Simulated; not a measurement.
Run report: Si, nudged elastic band (part 3 of 3)

The same run, continued: Si (defect cell, 17 atoms in the cell); DFT r2SCAN, scalar-relativistic, plane waves, PAW, PAW set soft_1, no spin polarisation; cutoff 500 eV, 2×2×2 k-mesh, Fermi–Dirac smearing of 0.02 eV. It belongs to a series of runs on one base structure; here: band between the two ends.

Geometry of the input (Å; fractional positions):
```
0.0000  5.4300  5.4300
5.4300  0.0000  5.4300
5.4300  5.4300  0.0000
Si 0.0023  -0.0057  0.0022
Si 0.1286  0.1214  0.1286
Si -0.0010  -0.0001  0.5012
Si 0.1281  0.1221  0.6223
Si 0.0023  0.5012  0.0022
Si 0.1248  0.6252  0.1248
Si 0.0023  0.5018  0.4940
Si 0.1281  0.6274  0.6224
Si 0.5013  -0.0001  -0.0010
Si 0.6224  0.1221  0.1281
Si 0.5009  -0.0000  0.5008
Si 0.6254  0.1246  0.6253
Si 0.4940  0.5019  0.0022
Si 0.6224  0.6274  0.1281
Si 0.5009  0.4984  0.5008
Si 0.6225  0.6275  0.6225
Si 0.8750  0.3750  0.8750
```

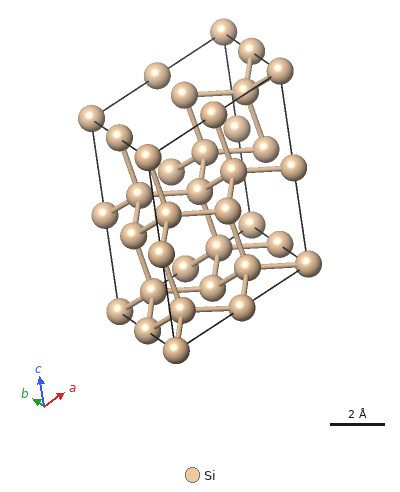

The starting structure (ball-and-stick view of the cell of the calculation, seen slightly off an axis). An atom can appear more than once, as a periodic image.

### Output, continued
```
  k-point 1: bands = ["-6.1188", "-5.1927", "-3.7719", "-3.6017", "-3.3279", "-3.1009", "-3.0606", "-3.0117", "-1.0804", "-0.5332", "-0.1653", "-0.1208", "-0.0473", "0.0344", "1.1774", "2.1242", "2.2532", "2.3885", "2.5242", "2.9008", "2.9312", "2.9425", "3.8240", "3.8530", "4.1323", "4.2009", "4.2849", "4.4043", "5.3848", "5.5762", "5.7154", "5.7234", "6.1736", "7.1721", "7.3923", "8.1077", "8.3321", "8.3965", "8.7994", "8.8377", "9.5019", "9.7819", "9.8873", "10.1800", "10.2246", "10.5968", "10.9170", "10.9695", "11.1963", "11.4999", "11.7478"]
  k-point 2: bands = ["-6.1790", "-5.0734", "-3.6089", "-3.5505", "-3.5434", "-3.0928", "-3.0432", "-3.0309", "-1.5147", "-0.3854", "-0.2068", "-0.0950", "-0.0495", "-0.0095", "1.6841", "2.2768", "2.5056", "2.5090", "2.5555", "2.8331", "2.8401", "2.8576", "3.4480", "3.4559", "4.2329", "4.2585", "4.3961", "4.4628", "5.5296", "5.5965", "5.7570", "5.7785", "5.7955", "7.0668", "7.6459", "7.8957", "8.4979", "8.5423", "8.6582", "8.9103", "8.9373", "8.9783", "9.4774", "10.4201", "10.4331", "10.7594", "11.2124", "11.2864", "11.4878", "11.5069", "11.7555"]
  k-point 7: bands = ["-6.1180", "-5.1945", "-3.7722", "-3.5999", "-3.3289", "-3.0995", "-3.0613", "-3.0117", "-1.0767", "-0.5351", "-0.1655", "-0.1243", "-0.0440", "0.0337", "1.1752", "2.1191", "2.2525", "2.3890", "2.5290", "2.9012", "2.9316", "2.9427", "3.8257", "3.8536", "4.1323", "4.1997", "4.2840", "4.4020", "5.3921", "5.5764", "5.7121", "5.7230", "6.1710", "7.1824", "7.3879", "8.1076", "8.3290", "8.3959", "8.8014", "8.8382", "9.5062", "9.7836", "9.8874", "10.1754", "10.2227", "10.5974", "10.9107", "10.9710", "11.1966", "11.4999", "11.7447"]
this run last wrote the band of iteration 10 to [file]; this run last wrote the band within `neb.f_tol` of iteration 9 to [file]
--- NEB band (7 images, 10 band iterations, 525 SCF iterations) ---
  forward barrier  = 0.312777 eV
  backward barrier = 0.312759 eV
  lagrangian_above_aufbau_ev (what the smearing adds, to first order; not taken off the barriers): saddle image -0.010829 eV, end points -0.009325 and -0.009511 eV
  climbing image's point = of a kind that is not told: the force calls were inconclusive, a negative curvature could not be distinguished from the path's own, the only one lies far off the path, or fixed occupations may fill a level only in part (lowest curvatures found: -2.48 and 0.53 eV/Å²)
  energies are F+E_penalty+E_count in eV, relative to image 0
  image     s (Å)  Δ vs image 0  max|band force component| (eV/Å)
      0    0.0000      0.000000                                 —
      1    0.4324      0.084165                          2.563e-2
  *   2    0.8742      0.312777                          1.469e-2
      3    1.4213      0.289559                          3.846e-3
      4    1.9681      0.287593                          4.818e-3
      5    2.5147      0.129535                          1.202e-3
      6    3.0612      0.000018                                 —
  climbing-image geometry (image 2):
  cell:  # Å, volume = 320.2060 Å³
    - [0.0, 5.43, 5.43]
    - [5.43, 0.0, 5.43]
    - [5.43, 5.43, 0.0]
  atoms:
    - { symbol: Si, position: [-0.018045815787799013, 0.053856108679568304, -0.01760541583745381] }
    - { symbol: Si, position: [0.13134479100315638, 0.12791252177156065, 0.1288908141749078] }
    - { symbol: Si, position: [0.0038656838465888103, -0.005541396025297571, 0.5010799103559773] }
    - { symbol: Si, position: [0.13118031928256224, 0.12798198618045975, 0.6124272144403495] }
    - { symbol: Si, position: [0.019584330682147044, 0.5027720234871818, 0.005327492808267054] }
    - { symbol: Si, position: [0.109516136489475, 0.6748961263183723, 0.10827450205606798] }
    - { symbol: Si, position: [0.018791757296559686, 0.5029013170815949, 0.4734632713088838] }
    - { symbol: Si, position: [0.13523687578327742, 0.6218817951076085, 0.621730036710277] }
    - { symbol: Si, position: [0.5023118733141794, -0.010182524335995952, 0.0034649512135569993] }
    - { symbol: Si, position: [0.612891291059921, 0.11935004293069587, 0.1340487421062334] }
    - { symbol: Si, position: [0.5022061465605895, -0.010142115964425047, 0.504814533115078] }
    - { symbol: Si, position: [0.6311850123984384, 0.10718139762775997, 0.6309865667158656] }
    - { symbol: Si, position: [0.46886161841353907, 0.4913192575489918, 0.019699724128631357] }
    - { symbol: Si, position: [0.6244773013161278, 0.6188768931042001, 0.13179741977130033] }
    - { symbol: Si, position: [0.5072279510166574, 0.4804091328501229, 0.5063123522929122] }
    - { symbol: Si, position: [0.6244159218502816, 0.6188266454358322, 0.6252981804450494] }
    - { symbol: Si, position: [0.8331688254742994, 0.47389322820177016, 0.8471858375274308] }
```

### The last band as extended XYZ (Å, eV, eV/Å)
```
17
Lattice="0.0000 5.4300 5.4300 5.4300 0.0000 5.4300 5.4300 5.4300 0.0000" Properties=species:S:1:pos:R:3:forces:R:3 image=0 energy=-10859.47315
Si   -0.0187    0.0244   -0.0183   -0.0071   0.0041  -0.0073
Si    1.3573    1.3968    1.3576   -0.0009  -0.0137   0.0005
Si    2.7210    2.7162   -0.0061   -0.0051  -0.0137   0.0056
Si    4.0422    4.0751    1.3587    0.0015   0.0141   0.0009
Si    2.7334    0.0246    2.7337    0.0071   0.0038   0.0069
Si    4.0725    1.3557    4.0726    0.0000   0.0014  -0.0001
Si    5.4076    2.6949    2.7373    0.0018   0.0019  -0.0018
Si    6.7862    4.0752    4.1027   -0.0013   0.0141  -0.0013
Si   -0.0064    2.7164    2.7213    0.0058  -0.0152  -0.0053
Si    1.3585    4.0751    4.0427   -0.0004   0.0140   0.0012
Si    2.7191    5.4389    2.7196    0.0115  -0.0087   0.0098
Si    4.0723    6.7915    4.0726    0.0003  -0.0045  -0.0002
Si    2.7372    2.6947    5.4077   -0.0023   0.0025   0.0023
Si    4.1022    4.0751    6.7865   -0.0010   0.0140   0.0001
Si    5.4253    5.4388    5.4258   -0.0097  -0.0083  -0.0114
Si    6.7874    6.7600    6.7875   -0.0008   0.0008   0.0005
Si    6.7874    9.5027    6.7877    0.0004  -0.0066  -0.0003
17
Lattice="0.0000 5.4300 5.4300 5.4300 0.0000 5.4300 5.4300 5.4300 0.0000" Properties=species:S:1:pos:R:3:forces:R:3 image=1 energy=-10859.38899
Si    0.1000   -0.0966    0.0978   -0.0772   0.0771  -0.0772
Si    1.3796    1.3958    1.3884   -0.0019  -0.0282  -0.0031
Si    2.6966    2.7366    0.0022    0.0177  -0.0183   0.0234
Si    4.0385    4.0526    1.3881    0.0274   0.0026  -0.0033
Si    2.7629    0.0643    2.7853    0.0175  -0.0795  -0.0313
Si    4.1882    1.2471    4.1815   -0.0466   0.0461  -0.0604
Si    5.3715    2.6696    2.7831    0.0772  -0.0141  -0.0282
Si    6.7610    4.1019    4.1208    0.0202  -0.0196   0.0185
Si   -0.0195    2.7386    2.6860    0.0290  -0.0197   0.0273
Si    1.3698    4.0621    4.0125    0.0055  -0.0050   0.0454
Si    2.6942    5.4507    2.6855    0.0190  -0.0290   0.0271
Si    4.0233    6.8385    4.0279    0.0257  -0.0256   0.0284
Si    2.7635    2.6665    5.3353    0.0073  -0.0003   0.1211
Si    4.0962    4.1025    6.7551    0.0302  -0.0181   0.0168
Si    5.3743    5.4872    5.3814    0.0279  -0.0270   0.0291
Si    6.7598    6.7650    6.7546    0.0188  -0.0308   0.0175
Si    6.9524    9.3444    6.9323   -0.1977   0.1894  -0.1512
17
Lattice="0.0000 5.4300 5.4300 5.4300 0.0000 5.4300 5.4300 5.4300 0.0000" Properties=species:S:1:pos:R:3:forces:R:3 image=2 energy=-10859.16037
Si    0.1968   -0.1936    0.1945    0.0035  -0.0032   0.0016
Si    1.3944    1.4131    1.4078    0.0006   0.0010  -0.0010
Si    2.6908    2.7419   -0.0091   -0.0012   0.0012  -0.0048
Si    4.0204    4.0378    1.4073   -0.0006  -0.0005  -0.0006
Si    2.7590    0.1353    2.8364    0.0145   0.0082   0.0076
Si    4.2526    1.1826    4.2594   -0.0041   0.0047  -0.0089
Si    5.3017    2.6729    2.8328   -0.0104  -0.0123   0.0103
Si    6.7528    4.1103    4.1112    0.0036  -0.0033  -0.0055
Si   -0.0365    2.7464    2.6723   -0.0024  -0.0021   0.0004
Si    1.3760    4.0559    3.9761   -0.0007   0.0008  -0.0017
Si    2.6861    5.4681    2.6719    0.0018   0.0023   0.0003
Si    4.0083    6.8536    4.0093    0.0009  -0.0005   0.0031
Si    2.7748    2.6529    5.2138    0.0076  -0.0039  -0.0081
Si    4.0762    4.1066    6.7514   -0.0038   0.0064   0.0063
Si    5.3579    5.5035    5.3629   -0.0018   0.0025   0.0004
Si    6.7556    6.7859    6.7508   -0.0044   0.0052   0.0060
Si    7.1735    9.1243    7.0973   -0.0032  -0.0067  -0.0055
17
Lattice="0.0000 5.4300 5.4300 5.4300 0.0000 5.4300 5.4300 5.4300 0.0000" Properties=species:S:1:pos:R:3:forces:R:3 image=3 energy=-10859.18359
Si    0.1682   -0.1657    0.1685    0.0008  -0.0014   0.0010
Si    1.4000    1.3879    1.4002    0.0005   0.0004   0.0001
Si    2.6756    2.7573    0.0100    0.0002   0.0001   0.0005
Si    4.0452    4.0319    1.4008   -0.0001   0.0001   0.0000
Si    2.7826    0.1183    2.7815   -0.0031  -0.0038  -0.0005
Si    4.2353    1.1981    4.2356    0.0017   0.0001   0.0028
Si    5.3171    2.6491    2.7802   -0.0002   0.0038   0.0044
Si    6.7329    4.1319    4.1572   -0.0030  -0.0019   0.0009
Si    0.0102    2.7572    2.6763   -0.0005   0.0000  -0.0008
Si    1.4011    4.0315    4.0464   -0.0007   0.0006  -0.0008
Si    2.6762    5.4221    2.6769    0.0003  -0.0002  -0.0015
Si    3.9392    6.9239    3.9393    0.0004  -0.0005   0.0020
Si    2.7809    2.6496    5.3189    0.0026   0.0015  -0.0027
Si    4.1573    4.1316    6.7333    0.0015  -0.0004  -0.0015
Si    5.2952    5.5669    5.2955    0.0007  -0.0028   0.0015
Si    6.7319    6.7033    6.7321    0.0011   0.0026   0.0025
Si    7.4196    8.8736    7.4212   -0.0023   0.0017  -0.0077
17
Lattice="0.0000 5.4300 5.4300 5.4300 0.0000 5.4300 5.4300 5.4300 0.0000" Properties=species:S:1:pos:R:3:forces:R:3 image=4 energy=-10859.18556
Si    0.1016   -0.0991    0.1022    0.0046  -0.0044   0.0048
Si    1.4077    1.3321    1.4079    0.0005   0.0026   0.0001
Si    2.6780    2.7546    0.0731    0.0006  -0.0008  -0.0020
Si    4.1003    4.0251    1.4080   -0.0022  -0.0004   0.0001
Si    2.7668    0.0259    2.7678    0.0040   0.0058   0.0016
Si    4.1788    1.2538    4.1790    0.0039  -0.0034   0.0039
Si    5.4068    2.6656    2.7677   -0.0054  -0.0031   0.0017
Si    6.7175    4.1444    4.2409    0.0048  -0.0030  -0.0093
Si    0.0732    2.7545    2.6785   -0.0031  -0.0004   0.0000
Si    1.4076    4.0253    4.1007    0.0005  -0.0006  -0.0023
Si    2.6780    5.3600    2.6783    0.0006   0.0025   0.0003
Si    3.8518    7.0110    3.8520    0.0085  -0.0088   0.0093
Si    2.7670    2.6654    5.4067    0.0029  -0.0027  -0.0055
Si    4.2407    4.1442    6.7184   -0.0067  -0.0006   0.0029
Si    5.2349    5.6276    5.2356    0.0032  -0.0025   0.0033
Si    6.7178    6.6226    6.7186    0.0025   0.0069   0.0023
Si    7.6677    8.6260    7.6670   -0.0191   0.0129  -0.0112
17
Lattice="0.0000 5.4300 5.4300 5.4300 0.0000 5.4300 5.4300 5.4300 0.0000" Properties=species:S:1:pos:R:3:forces:R:3 image=5 energy=-10859.34362
Si    0.0690   -0.0666    0.0695   -0.0426   0.0425  -0.0425
Si    1.3923    1.3468    1.3926   -0.0268   0.0263  -0.0269
Si    2.6904    2.7419    0.0478   -0.0010   0.0014  -0.0356
Si    4.0854    4.0403    1.3926   -0.0263   0.0268  -0.0267
Si    2.7567    0.0389    2.7571   -0.0217   0.0248  -0.0221
Si    4.1467    1.2858    4.1470   -0.0425   0.0423  -0.0426
Si    5.3935    2.6759    2.7571   -0.0253   0.0220  -0.0223
Si    6.7268    4.1353    4.1562   -0.0034   0.0043  -0.0911
Si    0.0477    2.7419    2.6909   -0.0360   0.0012  -0.0013
Si    1.3923    4.0404    4.0860   -0.0268   0.0268  -0.0266
Si    2.6904    5.3853    2.6909   -0.0008   0.0357  -0.0013
Si    3.9486    6.9141    3.9489    0.0774  -0.0777   0.0778
Si    2.7568    2.6758    5.3938   -0.0219   0.0221  -0.0245
Si    4.1561    4.1352    6.7273   -0.0916   0.0044  -0.0034
Si    5.2984    5.5644    5.2988    0.0467  -0.0463   0.0460
Si    6.7271    6.7071    6.7275   -0.0036   0.0912  -0.0035
Si    7.9462    8.3470    7.9464    0.2462  -0.2479   0.2465
17
Lattice="0.0000 5.4300 5.4300 5.4300 0.0000 5.4300 5.4300 5.4300 0.0000" Properties=species:S:1:pos:R:3:forces:R:3 image=6 energy=-10859.47313
Si    0.0000    0.0003    0.0001    0.0002   0.0012   0.0004
Si    1.3530    1.3545    1.3533   -0.0164  -0.0161  -0.0165
Si    2.7144    2.7166    0.0324    0.0026   0.0001  -0.0149
Si    4.0765    4.0775    1.3543    0.0185   0.0154  -0.0193
Si    2.7150    0.0342    2.7155    0.0011  -0.0173   0.0004
Si    4.0770    1.3550    4.0772    0.0171  -0.0175   0.0166
Si    5.3985    2.7173    2.7166    0.0164  -0.0008  -0.0020
Si    6.7659    4.0967    4.0953    0.0032  -0.0013  -0.0029
Si    0.0320    2.7165    2.7148   -0.0147   0.0006   0.0024
Si    1.3541    4.0773    4.0766   -0.0196   0.0159   0.0184
Si    2.7157    5.3990    2.7159   -0.0004   0.0221  -0.0001
Si    4.0935    6.7683    4.0939    0.0018  -0.0009   0.0023
Si    2.7163    2.7171    5.3987   -0.0018  -0.0003   0.0172
Si    4.0946    4.0964    6.7664   -0.0025  -0.0003   0.0027
Si    5.4312    5.4344    5.4318    0.0006   0.0031   0.0012
Si    6.7686    6.7698    6.7689   -0.0072  -0.0063  -0.0068
Si    8.1462    8.1495    8.1468    0.0010   0.0023   0.0011
```

### Key numbers

- outcome: converged
- highest image above the start: 0.313 eV
- highest image above the end: 0.313 eV
- electrons treated: 68
- wall time: 24 min (CPU time 44 min)
- peak memory: 2.9 GiB

### Remarks

The k-point mesh may be coarse for a cell of this size, so the results may not be converged.

Hardware: 2 threads of Arm Neoverse V2. The host was shared, and the program was a development build.
